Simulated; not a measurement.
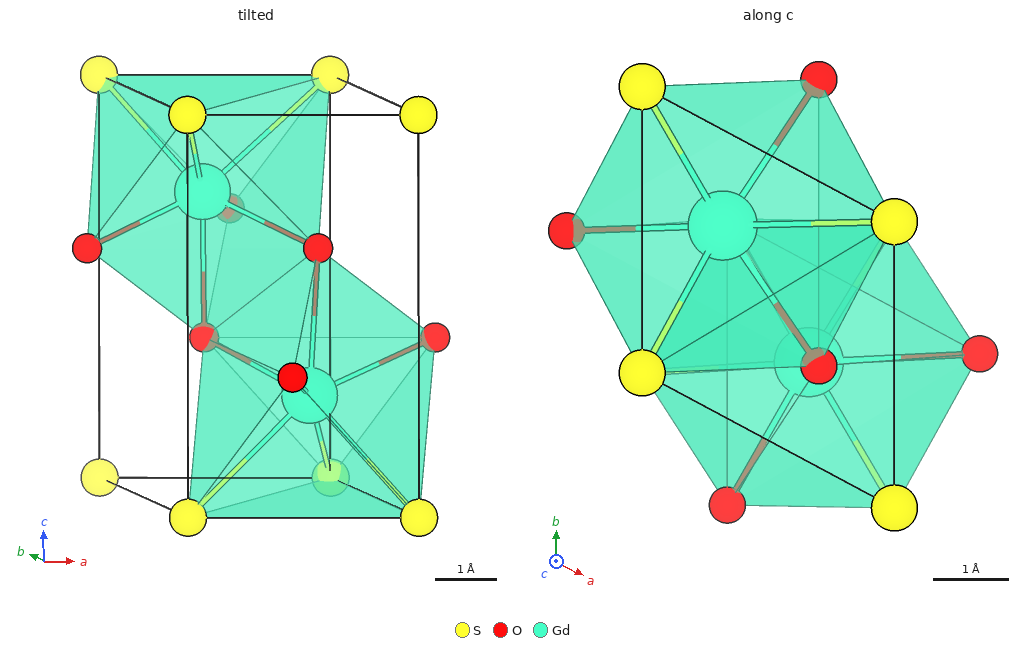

We look at a polyhedral model of the crystal slightly off an axis and along the c axis. Atoms at the boundary of the unit cell (the box) are drawn once for each face, edge or corner they touch. Some neighbours outside the box are added.

Unit-cell dimensions: a = 3.842 Å, b = 3.843 Å, c = 6.777 Å, α = 89.77°, β = 89.03°, γ = 118.16°.

Bond cut-offs: Gd–O up to 2.87 Å, Gd–S up to 3.53 Å (cut-off distances).

The composition is Gd2SO2.

Describe the bonded network.

Answer. The bonds build a three-dimensional framework.

From which higher-symmetry structure does this one deviate slightly?

Answer. It is a distorted form of a primitive hexagonal structure, space group P-3m1 (No. 164) within 0.25 Å: La₂O₂S type.

Note that this is a known structure type with the cell strained and the atoms shaken on purpose, and that it hasn't been relaxed. It went into a calculation with the program.

At this level of theory the cell isn't at rest (stretched, at -5 GPa and force components up to 2.7 eV/Å), so its distances can differ from those at equilibrium, the more so the softer the solid.

Timing: the run behind this (5 atoms in its input) took 96 s of wall time on one thread of Intel Xeon 6975P-C (Granite Rapids). Command: `dft run input.yaml --threads 1 --pin off --max-ram 2560MiB --backend cpu --events-out ev --progress --plain --runs-dir out`. The host was shared with other jobs. The program was a development build.
